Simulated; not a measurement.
# Dielectric response of AgCl (001) films

Wanted: ε of rocksalt AgCl (001) by finite fields on slabs, and the band edges against the vacuum where run.

Program: an electronic-structure code. Level of theory: plane-wave DFT, PBE, built-in PAW (set soft_1); PAW set soft_1, in the first sound run; inputs show where later runs differ. Results are calculated unless marked as measured.

### Step 1. The starting structure

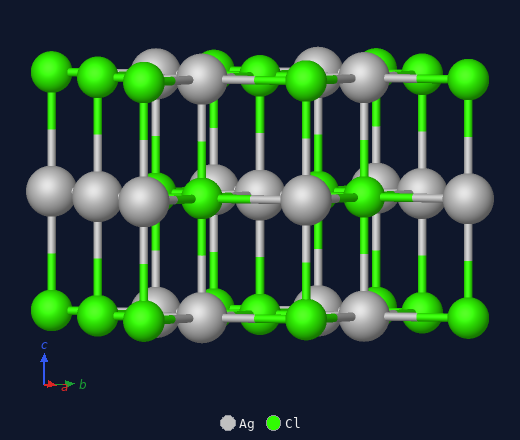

The starting structure, seen from the side, with the c axis up (silver light grey, chlorine green). 2×2×1 cells are drawn. Some periodic images of atoms are drawn too.

The cell holds 6 atoms: 3 Ag and 3 Cl. Its edges and angles: a = 3.924 Å, b = 3.924 Å, c = 23.550 Å, α = 90.0°, β = 90.0°, γ = 90.0°. It derives from AgCl (rocksalt AgCl). Vacuum lies along c.

### Step 2. Relaxation, 6 atoms, units 3

The structure is relaxed first, because levels and dipoles at a surface follow the positions of the outer atoms.

input.yaml reads:

```yaml
crystal:
  lattice:
    - [3.92444264, 0.0, 0.0]
    - [0.0, 3.92444264, 0.0]
    - [0.0, 0.0, 23.55]
  atoms:
    - { symbol: Ag, position: [0.5, 0.5, 0.3821656051] }
    - { symbol: Cl, position: [0.0, 0.0, 0.3821656051] }
    - { symbol: Ag, position: [0.0, 0.0, 0.5] }
    - { symbol: Cl, position: [0.5, 0.5, 0.5] }
    - { symbol: Ag, position: [0.5, 0.5, 0.6178343949] }
    - { symbol: Cl, position: [0.0, 0.0, 0.6178343949] }
kpoints:
  mp_grid: { grid: [8, 8, 1] }
hamiltonian:
  xc: pbe
  pseudopotentials: { kind: paw, paw: { folder: soft_1 } }
scf:
  occupations: { method: fixed }
  convergence: { dr2_threshold: 1.0e-09 }
efield:
  axis: 3
  dipole_correction: true
  ramp_position: 0.97
  ramp_width: 0.06
relax:
  f_tol: 0.003
  max_steps: 100
output:
  write_potential: true
  write_density: true
  volumetric_format: npy
```

Run with:

```bash
dft run input.yaml --threads 4 --pin off --max-ram 8192MiB --backend cpu --events-out ev --progress --plain --runs-dir out
```

Numbers of over 12 decimals in the logs are rounded to 6 here.

The log of the run:

```text
Engine: dft, x86_64-unknown-linux-gnu
Pseudopotentials: kind: paw
Pseudopotential: Ag, paw, valence charge 19, recommended cutoff 420 eV (normal), soft_1/Ag.paw
Pseudopotential: Cl, paw, valence charge 7, recommended cutoff 420 eV (normal), soft_1/Cl.paw
Functional definition: PBE
  parameter kappa = 0.804
  parameter beta = 0.066725
  exchange = pbe_x(kappa = kappa, mu = beta*pi^2/3)
  correlation = pbe_c(beta = beta)
Crystal: 6 atoms, lattice volume = 362.699 Å³
Basis set: ecut = 420 eV, 7127 PW (Γ), exchange–correlation on 54×54×320 points (8 copies of the dense FFT grid, shifted against one another)
Bands: 47, of which v1, the nominal top of the filled ones, is band 39 counted from 1 (38 counted from 0)
Symmetry: 8 space group operations
k-points: 15 of 64
Non-local potential: Ag, projectors of the file, l = 0: 3, l = 1: 2, l = 2: 2, l = 3: 1
Non-local potential: Cl, projectors of the file, l = 0: 2, l = 1: 2, l = 2: 1
PAW form: soft (Blöchl's): semilocal exchange-correlation on the pseudo side does not see the compensation charge
PAW one-centre angular grid: Ag, 590 points (default); XC on 64 Gauss nodes
PAW one-centre angular grid: Cl, 110 points (default); XC on 64 Gauss nodes
Initial density: superposition of atomic densities (neutral atoms: chi_scale 0, normalization atom)
Initial wavefunctions: pseudopotential atomic-orbital guess
Functional: x = pbe(κ = 0.804, μ = 0.219515), c = pbe(β = 0.066725)
iter 1 solved again at ethr=2.72e-3 eV; its pass at ethr=3.10e-3 eV (dr2=2.12e0 eV) is discarded
SCF iter   1: F=—  HF=-26013.336682 eV  |F-HF|=—  |Δ(HF+E_count)|=         —  Δρ=1.60e-2  dr2=2.14e0  ethr=2.72e-3  p=0.000 e·Å  D=1.02e-13 V/Å  ΔV_dip=-0.00 eV  dr2_dipole=2.92e-10  V_vac-E_F(+/−)=5.99/5.99 eV  ⟨swp⟩=1.0  Hψ=3342  notcnv=0  defer=70
efield: sawtooth ramp at fractional position 0.9700 (set: `efield.ramp_position`, or a place that a band, a saddle search or an elastic batch's reference lends), width 0.0600; the density the first Hamiltonian is built on has a dipole p = 0.000 e·Å; the dipole correction subtracts the counter field D = 1.02e-13 V/Å, which shifts the + side's vacuum level by -0.00 eV against the − side's; the planar-averaged density in the ramp window peaks in size at 4.6e-7 e/Å³
preconditioner: auto → Resta (q_TF=auto, 2.112 Å⁻¹)  ε∞=3.4  [insulator: Δε(μ)=1.118 eV  Ē_g=9.268 eV  n_scr=58 (ndim 8)  ℏωp=14.3 eV  f_vac=0.611  ε∞_Penn≈3.4  vacuum switching on, ρ_ref=6.2e-3 e/Å³]
SCF iter   2: F=—  HF=-26012.688105 eV  |F-HF|=—  |Δ(HF+E_count)|=   6.49e-1  Δρ=6.79e-3  dr2=2.18e-1  ethr=2.72e-3  p=0.000 e·Å  D=2.15e-6 V/Å  ΔV_dip=-0.00 eV  dr2_dipole=1.88e-10  V_vac-E_F(+/−)=5.72/5.72 eV  ⟨swp⟩=2.9  Hψ=1084  notcnv=0  defer=90
density mixer auto → msr1: gapped (density of states about μ 0.10 of a free-electron gas's, 58 screened modes)
SCF iter   3: F=—  HF=-26012.635233 eV  |F-HF|=—  |Δ(HF+E_count)|=   5.29e-2  Δρ=2.91e-3  dr2=3.36e-2  ethr=2.80e-4  p=-0.000 e·Å  D=-8.45e-7 V/Å  ΔV_dip=0.00 eV  dr2_dipole=6.29e-12  V_vac-E_F(+/−)=5.37/5.37 eV  ⟨swp⟩=3.3  Hψ=1334  notcnv=0  defer=90
SCF iter   4: F=—  HF=-26012.633755 eV  |F-HF|=—  |Δ(HF+E_count)|=   1.48e-3  Δρ=1.26e-3  dr2=4.81e-3  ethr=4.31e-5  p=-0.000 e·Å  D=-3.03e-7 V/Å  ΔV_dip=0.00 eV  dr2_dipole=1.60e-13  V_vac-E_F(+/−)=5.30/5.30 eV  ⟨swp⟩=3.0  Hψ=1091  notcnv=0  defer=90
SCF iter   5: F=—  HF=-26012.633974 eV  |F-HF|=—  |Δ(HF+E_count)|=   2.20e-4  Δρ=2.08e-4  dr2=1.97e-4  ethr=6.16e-6  p=0.000 e·Å  D=8.42e-8 V/Å  ΔV_dip=-0.00 eV  dr2_dipole=5.88e-13  V_vac-E_F(+/−)=5.23/5.23 eV  ⟨swp⟩=2.2  Hψ=1240  notcnv=0  defer=89
SCF iter   6: F=—  HF=-26012.634071 eV  |F-HF|=—  |Δ(HF+E_count)|=   9.65e-5  Δρ=4.78e-5  dr2=9.32e-6  ethr=2.53e-7  p=-0.000 e·Å  D=-3.58e-7 V/Å  ΔV_dip=0.00 eV  dr2_dipole=2.35e-12  V_vac-E_F(+/−)=5.20/5.20 eV  ⟨swp⟩=2.1  Hψ=1048  notcnv=0  defer=88
SCF iter   7: F=—  HF=-26012.634068 eV  |F-HF|=—  |Δ(HF+E_count)|=   2.73e-6  Δρ=2.90e-5  dr2=2.90e-6  ethr=1.19e-8  p=0.000 e·Å  D=1.17e-7 V/Å  ΔV_dip=-0.00 eV  dr2_dipole=3.42e-13  V_vac-E_F(+/−)=5.20/5.20 eV  ⟨swp⟩=2.0  Hψ=1110  notcnv=0  defer=71
SCF iter   8: F=—  HF=-26012.634209 eV  |F-HF|=—  |Δ(HF+E_count)|=   1.41e-4  Δρ=7.61e-6  dr2=1.88e-7  ethr=3.71e-9  p=0.000 e·Å  D=4.46e-8 V/Å  ΔV_dip=-0.00 eV  dr2_dipole=1.59e-13  V_vac-E_F(+/−)=5.20/5.20 eV  ⟨swp⟩=2.0  Hψ=1245  notcnv=0  defer=61
SCF iter   9: F=—  HF=-26012.634209 eV  |F-HF|=—  |Δ(HF+E_count)|=   2.96e-8  Δρ=1.95e-6  dr2=1.33e-8  ethr=2.41e-10  p=-0.000 e·Å  D=-3.05e-8 V/Å  ΔV_dip=0.00 eV  dr2_dipole=9.72e-15  V_vac-E_F(+/−)=5.20/5.20 eV  ⟨swp⟩=2.0  Hψ=1110  notcnv=0  defer=61
SCF iter  10: F=—  HF=-26012.634209 eV  |F-HF|=—  |Δ(HF+E_count)|=   6.56e-9  Δρ=6.79e-7  dr2=1.51e-9  ethr=1.70e-11  p=-0.000 e·Å  D=-5.44e-8 V/Å  ΔV_dip=0.00 eV  dr2_dipole=6.30e-14  V_vac-E_F(+/−)=5.20/5.20 eV  ⟨swp⟩=2.0  Hψ=1017  notcnv=0  defer=61
SCF iter  11: F=-26012.634209 eV  HF=-26012.634209 eV  |F-HF|=4.37e-11  |Δ(HF+E_count)|=   1.75e-9  Δρ=1.44e-7  dr2=9.51e-11  ethr=1.28e-12  p=0.000 e·Å  D=3.18e-8 V/Å  ΔV_dip=-0.00 eV  dr2_dipole=3.48e-14  V_vac-E_F(+/−)=5.20/5.20 eV  ⟨swp⟩=8.1  Hψ=4017  notcnv=0
SCF 1 converged in 11 iterations: F = -26012.634209 eV  dr2 = 9.51e-11
  greatest PAW one-centre occupation: 1.001 electrons in one spin orbital (limit 2), on the Ag atom at site 4 (counted from 0), in its partial waves of l = 0
relax step   1: F+E_penalty+E_count = -26012.63420870 eV  Δ(F+E_penalty+E_count) = +0.000e0 eV  max|allowed force component| = 2.312e-1 eV/Å  Δτ_max = 0.0000 Å  (11 SCF iters, accepted)
Initial density: handed on by an earlier stage of this run
Initial wavefunctions: those handed on with the density
iter 1 solved again at ethr=5.85e-5 eV; its pass at ethr=3.10e-3 eV (dr2=4.56e-2 eV) is discarded
SCF iter   1: F=—  HF=-26012.671293 eV  |F-HF|=—  |Δ(HF+E_count)|=         —  Δρ=1.66e-3  dr2=4.21e-2  ethr=5.85e-5  p=0.000 e·Å  D=3.18e-8 V/Å  ΔV_dip=-0.00 eV  dr2_dipole=1.25e-13  V_vac-E_F(+/−)=5.19/5.19 eV  ⟨swp⟩=2.2  Hψ=2433  notcnv=0  defer=90
efield: sawtooth ramp at fractional position 0.9700 (set: `efield.ramp_position`, or a place that a band, a saddle search or an elastic batch's reference lends), width 0.0600; the density the first Hamiltonian is built on has a dipole p = 0.000 e·Å; the dipole correction subtracts the counter field D = 3.18e-8 V/Å, which shifts the + side's vacuum level by -0.00 eV against the − side's; the planar-averaged density in the ramp window peaks in size at 1.3e-6 e/Å³
[...]
SCF iter   3: F=—  HF=-26012.661418 eV  |F-HF|=—  |Δ(HF+E_count)|=   2.22e-5  Δρ=5.36e-5  dr2=9.71e-6  ethr=1.35e-7  p=0.000 e·Å  D=2.91e-8 V/Å  ΔV_dip=-0.00 eV  dr2_dipole=1.01e-14  V_vac-E_F(+/−)=5.52/5.52 eV  ⟨swp⟩=2.1  Hψ=911  notcnv=0  defer=82  κ⁻¹=4.4e-2(r=2)
SCF iter   4: F=—  HF=-26012.661424 eV  |F-HF|=—  |Δ(HF+E_count)|=   5.53e-6  Δρ=1.35e-5  dr2=4.90e-7  ethr=1.24e-8  p=0.000 e·Å  D=1.16e-8 V/Å  ΔV_dip=-0.00 eV  dr2_dipole=5.77e-15  V_vac-E_F(+/−)=5.52/5.52 eV  ⟨swp⟩=2.1  Hψ=1059  notcnv=0  defer=71  κ⁻¹=2.6e-3(r=3)
SCF iter   5: F=—  HF=-26012.661594 eV  |F-HF|=—  |Δ(HF+E_count)|=   1.71e-4  Δρ=5.78e-6  dr2=6.43e-8  ethr=6.29e-10  p=-0.000 e·Å  D=-5.34e-9 V/Å  ΔV_dip=0.00 eV  dr2_dipole=1.57e-16  V_vac-E_F(+/−)=5.52/5.52 eV  ⟨swp⟩=2.0  Hψ=1007  notcnv=0  defer=53  κ⁻¹=4.0e-4(r=4)
SCF iter   6: F=—  HF=-26012.661595 eV  |F-HF|=—  |Δ(HF+E_count)|=   5.56e-8  Δρ=1.39e-6  dr2=4.26e-9  ethr=8.24e-11  p=-0.000 e·Å  D=-1.09e-8 V/Å  ΔV_dip=0.00 eV  dr2_dipole=4.32e-16  V_vac-E_F(+/−)=5.52/5.52 eV  ⟨swp⟩=2.1  Hψ=1038  notcnv=0  defer=54  κ⁻¹=2.3e-5(r=5)
SCF iter   7: F=-26012.661595 eV  HF=-26012.661595 eV  |F-HF|=4.40e-10  |Δ(HF+E_count)|=   3.85e-9  Δρ=3.66e-7  dr2=4.07e-10  ethr=1.28e-12  p=-0.000 e·Å  D=-6.48e-9 V/Å  ΔV_dip=0.00 eV  dr2_dipole=1.47e-15  V_vac-E_F(+/−)=5.52/5.52 eV  ⟨swp⟩=8.5  Hψ=4273  notcnv=0
SCF 3 converged in 7 iterations: F = -26012.661595 eV  dr2 = 4.07e-10
relax step   3: F+E_penalty+E_count = -26012.66159451 eV  Δ(F+E_penalty+E_count) = -9.016e-4 eV  max|allowed force component| = 8.065e-3 eV/Å  Δτ_max = 0.0207 Å  (7 SCF iters, accepted)
SCF iter   1: F=—  HF=-26012.661505 eV  |F-HF|=—  |Δ(HF+E_count)|=         —  Δρ=7.37e-5  dr2=1.55e-5  ethr=5.57e-7  p=-0.000 e·Å  D=-6.48e-9 V/Å  ΔV_dip=0.00 eV  dr2_dipole=8.26e-15  V_vac-E_F(+/−)=5.52/5.52 eV  ⟨swp⟩=3.2  Hψ=1543  notcnv=0  defer=90
efield: sawtooth ramp at fractional position 0.9700 (set: `efield.ramp_position`, or a place that a band, a saddle search or an elastic batch's reference lends), width 0.0600; the density the first Hamiltonian is built on has a dipole p = -0.000 e·Å; the dipole correction subtracts the counter field D = -6.48e-9 V/Å, which shifts the + side's vacuum level by +0.00 eV against the − side's; the planar-averaged density in the ramp window peaks in size at 4.8e-7 e/Å³
preconditioner: auto → Resta (q_TF=auto, 2.112 Å⁻¹)  ε∞=3.4  [insulator: Δε(μ)=1.090 eV  Ē_g=9.195 eV  n_scr=58 (ndim 8)  ℏωp=14.3 eV  f_vac=0.613  ε∞_Penn≈3.4  vacuum switching on, ρ_ref=6.1e-3 e/Å³]
SCF iter   2: F=—  HF=-26012.661500 eV  |F-HF|=—  |Δ(HF+E_count)|=   5.28e-6  Δρ=4.09e-5  dr2=4.41e-6  ethr=1.98e-8  p=0.000 e·Å  D=7.25e-9 V/Å  ΔV_dip=-0.00 eV  dr2_dipole=2.17e-15  V_vac-E_F(+/−)=5.52/5.52 eV  ⟨swp⟩=1.9  Hψ=1061  notcnv=0  defer=87  κ⁻¹=1.0e0(r=1)
density mixer auto → broyden: gapped, where msr1 would fit the directions that read negative (density of states about μ 0.09 of a free-electron gas's, 58 screened modes)
SCF iter   3: F=—  HF=-26012.661649 eV  |F-HF|=—  |Δ(HF+E_count)|=   1.49e-4  Δρ=1.08e-5  dr2=4.18e-7  ethr=5.66e-9  p=0.000 e·Å  D=1.95e-8 V/Å  ΔV_dip=-0.00 eV  dr2_dipole=1.31e-14  V_vac-E_F(+/−)=5.52/5.52 eV  ⟨swp⟩=2.1  Hψ=972  notcnv=0  defer=62  κ⁻¹=6.9e-2(r=2)
SCF iter   4: F=—  HF=-26012.661649 eV  |F-HF|=—  |Δ(HF+E_count)|=   1.07e-7  Δρ=3.20e-6  dr2=2.63e-8  ethr=5.36e-10  p=-0.000 e·Å  D=-7.55e-9 V/Å  ΔV_dip=0.00 eV  dr2_dipole=4.90e-15  V_vac-E_F(+/−)=5.52/5.52 eV  ⟨swp⟩=2.0  Hψ=1063  notcnv=0  defer=62  κ⁻¹=2.9e-3(r=3)
SCF iter   5: F=—  HF=-26012.661649 eV  |F-HF|=—  |Δ(HF+E_count)|=   1.58e-8  Δρ=1.10e-6  dr2=2.87e-9  ethr=3.38e-11  p=-0.000 e·Å  D=-2.46e-8 V/Å  ΔV_dip=0.00 eV  dr2_dipole=2.08e-14  V_vac-E_F(+/−)=5.52/5.52 eV  ⟨swp⟩=2.0  Hψ=999  notcnv=0  defer=62  κ⁻¹=1.3e-3(r=4)
SCF iter   6: F=-26012.661649 eV  HF=-26012.661649 eV  |F-HF|=1.89e-10  |Δ(HF+E_count)|=   3.26e-9  Δρ=3.10e-7  dr2=3.48e-10  ethr=1.28e-12  p=-0.000 e·Å  D=-3.78e-9 V/Å  ΔV_dip=0.00 eV  dr2_dipole=2.29e-15  V_vac-E_F(+/−)=5.52/5.52 eV  ⟨swp⟩=8.0  Hψ=4126  notcnv=0
SCF 4 converged in 6 iterations: F = -26012.661649 eV  dr2 = 3.48e-10
relax step   4: F+E_penalty+E_count = -26012.66164933 eV  Δ(F+E_penalty+E_count) = -5.482e-5 eV  max|allowed force component| = 4.763e-4 eV/Å  Δτ_max = 0.0059 Å  (6 SCF iters, accepted)
NSCF: frozen V_eff on 15 k-points
the search or the solves at the SCF's close may have found levels that the self-consistency loop had missed (the run counts none). By its estimate they hold under 1e-12 electrons; where the run keeps them, the occupations were computed again with them
the band table was solved once a step of the walk had ended and its energy, with any forces and stress, was formed, with the checks that follow a solve (4169 applications of the Hamiltonian). They found nothing against the state; the energy, forces and stress were not computed again (output.eigenvalues in the input reference)
SCF converged after 6 iterations
Stability not checked: this state was not tested for a lower state beside it, because the mixer in use, unlike msr1, does not test its closes by its own steps (another_mixer; see scf.mixing.algorithm and scf.lower_state_search)
Free energy (F): -26012.661649 eV
Harris-Foulkes:  -26012.661649 eV  (|F-HF|=1.89e-10)
Internal energy: -26012.661649 eV  (E = F + TS)
E sigma→0 (E₀):  -26012.661649 eV
Fermi energy:    -0.734320 eV
Dipole field:    D = 0.000000 V/Å  (p = 0.000000 e·Å, saw-weighted, corrected)
Work function:   Φ+ = 5.5189 eV   Φ− = 5.5189 eV
Levels:          The Fermi level and band energies are counted from a zero that moves with the ramp; work functions are not
--- Per-component energies (eV) ---
  E_band       = -1762.890312
  E_kinetic    = 1862.401390
  E_local      = -69949.710251  (includes V_loc(G=0)·N_el)
  E_nonlocal   = 196.810164
  E_hartree    = 34296.819319
  E_xc         = -792.587165
  E_vxc        = -943.705659  (∫ρ·V_xc dr)
  E_paw        = -13852.641018  (= ΣΔE_a)
  E_vpaw       = -1522.325497  (= ΣTr[D̂ρ^β])
  E_aug_tail   = 0.001482  (compensation charges beyond the density's cutoff)
  E_efield     = 0.000000  (sawtooth field / dipole correction)
  E_vefield    = -0.000000  (∫n·V_field dr)
  E_ewald      = 22226.244429
  E_smearing   = -0.000000  (= −TS)
  E_closure    = -0.000000  (closes the sum)
  Σ components = -26012.661649   (vs F -26012.661649, Δ=0.00e0)
--- Forces (eV/Å), atoms counted from 1 ---
  atom   1  Ag    -0.00000000     0.00000000    -0.00028463
  atom   2  Cl    -0.00000000    -0.00000000    -0.00047626
  atom   3  Ag    -0.00000000     0.00000000    -0.00000001
  atom   4  Cl     0.00000000    -0.00000000     0.00000008
  atom   5  Ag     0.00000000    -0.00000000     0.00028463
  atom   6  Cl     0.00000000     0.00000000     0.00047619
  max |Σ_I F_I| component: 5.66e-9 eV/Å
--- Band table (eV; the first three rows and the last of 15) ---
  k-point 0: bands = [... 35 lower, -2.5871, -2.5871, -2.2392, -2.1884, 0.3557, 1.2682, 1.8643, 4.2743, ... 4 higher]
  k-point 1: bands = [... 35 lower, -2.2836, -2.2597, -1.9911, -1.9258, 0.8120, 1.5768, 2.1697, 4.3651, ... 4 higher]
  k-point 2: bands = [... 35 lower, -1.6696, -1.6678, -1.5843, -1.5485, 1.8245, 2.3330, 2.9171, 4.5441, ... 4 higher]
  k-point 14: bands = [... 35 lower, -2.6982, -2.6690, -2.3016, -2.1196, 1.5659, 2.1929, 2.2441, 6.6713, ... 4 higher]
--- Relaxed structure (4 steps of the walk, 4 accepted, 0 SCFs on fresh bases) ---
  F+E_penalty+E_count = -26012.66164933 eV   max|allowed force component| = 4.763e-4 eV/Å
  atoms:
    - { symbol: Ag, position: [0.500000, 0.500000, 0.381751] }
    - { symbol: Cl, position: [-6.359247890706914e-18, 0, 0.376711] }
    - { symbol: Ag, position: [0, 0, 0.500000] }
    - { symbol: Cl, position: [0.500000, 0.500000, 0.500000] }
    - { symbol: Ag, position: [0.500000, 0.500000, 0.618249] }
    - { symbol: Cl, position: [6.359248860877177e-18, 0, 0.623289] }
```

It took 28 s on 4 threads of Intel Xeon Platinum 8375C at 2.90GHz (Ice Lake), shared host; peak memory 0.82 GiB; 94 s of CPU time.

Relaxation path:

```tsv
step	energy less that of the first step (eV)	largest force component (eV/Å)
1	0.0000	0.2312
2	-0.0265	0.0235
3	-0.0274	0.0081
4	-0.0274	0.0005
```

Forces are held to the 8 operations that the run works with; a distortion that breaks them can't arise in this run.

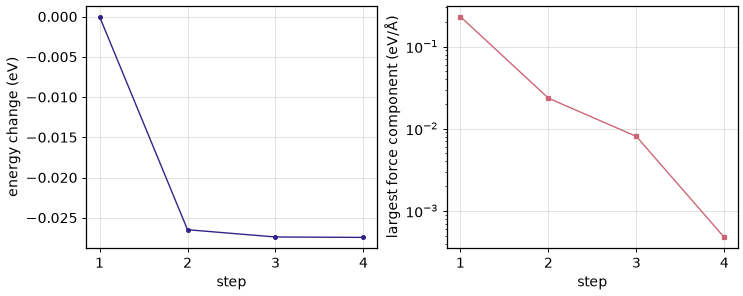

Energy and largest force along the relaxation.

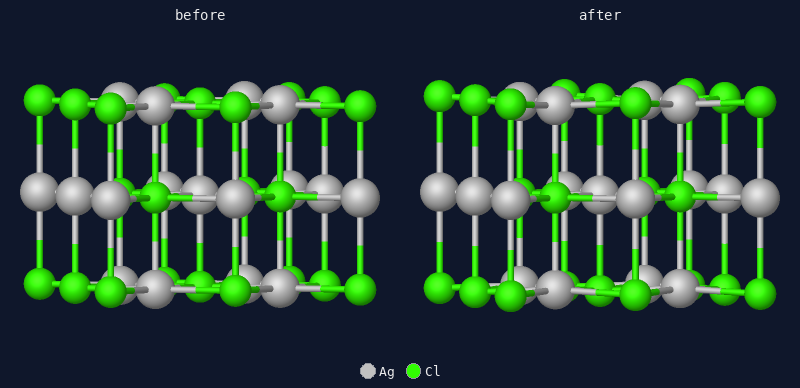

Before and after, at one scale.

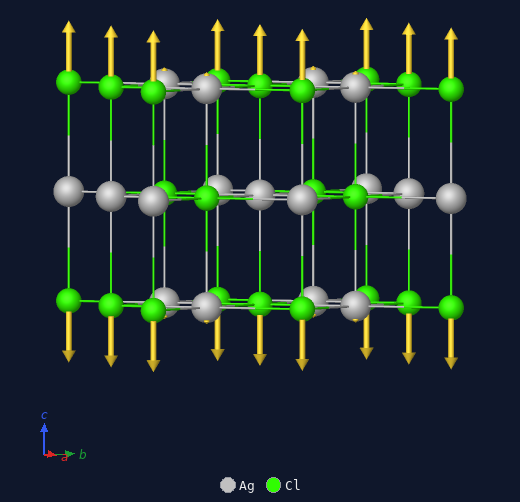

Displacements in the relaxation, exaggerated; the longest in the cell stands for 0.13 Å. 2×2×1 cells are drawn. Some periodic images of atoms are drawn too.

The atoms that moved most (Å):

```tsv
atom	dx	dy	dz	length
Cl6	0.000	0.000	0.128	0.128
Cl2	0.000	0.000	-0.128	0.128
Ag1	0.000	0.000	-0.010	0.010
Ag5	0.000	0.000	0.010	0.010
```

Final coordinates:

```xyz
6
Lattice="3.9244 0.0000 0.0000 0.0000 3.9244 0.0000 0.0000 0.0000 23.5500" Properties=species:S:1:pos:R:3
Ag    1.9622    1.9622    8.9902
Cl    0.0000    0.0000    8.8715
Ag    0.0000    0.0000   11.7750
Cl    1.9622    1.9622   11.7750
Ag    1.9622    1.9622   14.5598
Cl    0.0000    0.0000   14.6785
```

This step gave:

| Quantity | Value |
| --- | --- |
| gap on the k-mesh | 1.090 eV |
| dipole along the normal | 8.82e-8 e·Å |
| ionisation energy, upper face | 5.519 eV |
| electron affinity, upper face | 4.429 eV |

Running mean over 2.775 Å of the planar mean; the ramp of the sawtooth is left out. Electron's electrostatic potential energy less the highest filled level against z:

```tsv
z (Å)	electron's electrostatic potential energy less the highest filled level (eV)
3	5.52
4	5.52
5	5.52
6	5.47
7	4.30
8	-0.211
9	-1.70
10	-1.52
11	-1.69
12	-1.83
13	-1.51
14	-1.69
15	-1.49
16	1.83
17	5.24
18	5.51
19	5.52
20	5.52
```

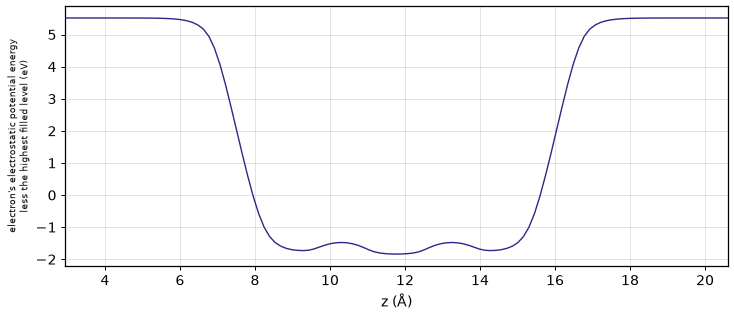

Electron's electrostatic potential energy less the highest filled level, plotted against z.

The relaxation took 4 steps and lowered the energy by 0.027 eV; the largest force on the free atoms ends at 4.8e-4 eV/Å.

The gap is 1.09 eV, with the valence edge 5.52 eV and the conduction edge 4.43 eV under the upper vacuum level.

(Part 1 of 5 ends here.)

[Logs are printed without paths, hosts, clocks, repeated set-up lines and the standing remarks that a program may print on its own settings, such as how far it seeks lower states.]

[Hosts, paths, dates, database ids (printed as entryN), source tags and the programs' standing remarks are cut or masked in the printed files.]

[Maps of the electrostatic potential energy from the program leave out the sawtooth potential of an applied field or a dipole correction, so their vacuum need not be flat; planar profiles and work functions include it.]
